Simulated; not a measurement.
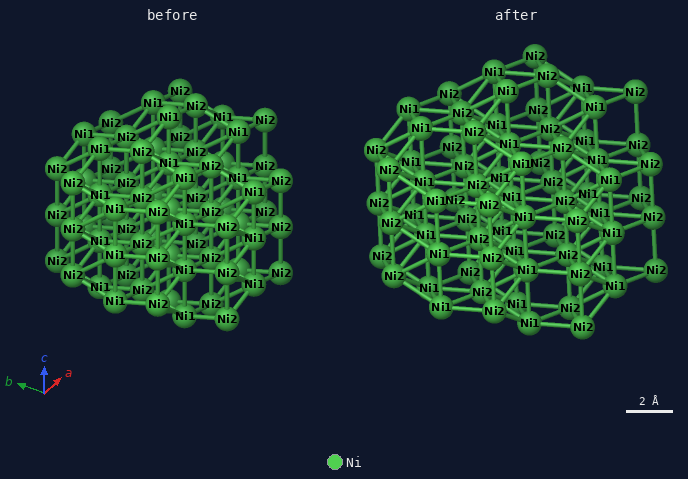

The structure of crystalline Ni (a generated structure, set up in I4_1/amd) before (left) and after (right) a relaxation, at one scale.

Style: ball-and-stick. Shown: the atoms within 5.8 Å of the atom that moves most (axes of the conventional cell (2 times the calculation's cell)), from a free direction. Lengths and directions refer to the drawn axes.

Phase: beta-Sn type.

Method: DFT, BLYP, plane waves (420 eV) with PAW, scalar-relativistic.

Input
```yaml
crystal:
  lattice:
    - [-2.1910720922, 2.1910720922, 1.1963253623]
    - [2.1910720922, -2.1910720922, 1.1963253623]
    - [2.1910720922, 2.1910720922, -1.1963253623]
  atoms:
    - { symbol: Ni, position: [0.0, 0.0, 0.0], spin: 0.8 }
    - { symbol: Ni, position: [0.75, 0.25, 0.5], spin: 0.8 }
hamiltonian:
  xc: blyp
  pseudopotentials:
    kind: paw
    paw:
      Ni: "pseudopotentials/Ni.paw"
basis:
  ecutwfc: 420
  fft_grid_basis: typed
kpoints:
  mp_grid: { grid: [15, 15, 10], shift: [0, 0, 0] }
magnetization:
  spin_polarized: true
scf:
  occupations: { method: fermi_dirac, width: 0.05 }
relax:
  max_steps: 60
  f_tol: 0.01
  cell: {}
```

Launched with:
```bash
dft run input.yaml --threads 2 --pin off --max-ram 5120MiB --backend cpu --events-out ev --progress --plain --runs-dir out
```

### What changed between the two?

The energy falls by 258 meV per atom in 22 accepted moves (25 points after the start). The pressure goes from 16.27 to 0.01 GPa. At 3 points the geometry stayed and the basis and grid were re-selected for the new cell (energy shift of 43.2 meV per atom at most each time). The largest moves relative to the cell, 0.078 Å, are those of Ni1 and Ni2. Ni1 goes along [−1 1 0]. The drawn cell changes as follows: a = b 4.382 → 4.785 Å (+9.2 %), c 2.393 → 2.485 Å (+3.9 %), α 90.0° → 75.0°, β 90.0° → 75.0°, γ 90.0° → 108.6°; the volume changes by +5.1 %. Near-neighbour distances that change, for instance: Ni1–Ni1 3.322 → 2.499 Å, Ni1–Ni2 2.832 → 2.511 Å, Ni1–Ni2 (another image) 2.271 → 2.510 Å, Ni1–Ni2 (another image) 2.271 → 2.443 Å. New near contacts form: Ni1–Ni1 (3.32 → 2.50 Å), Ni2–Ni2 (3.32 → 2.50 Å). The space group (tolerance 0.01 Å) goes from I4_1/amd (No. 141) to Cmcm (No. 63).

Cost: the BLYP relaxation behind this (2 atoms in its input) took 7.4 min on 2 threads of Intel Xeon Platinum 8488C (Sapphire Rapids). The host was shared, so the time is rough. The program was a development build.
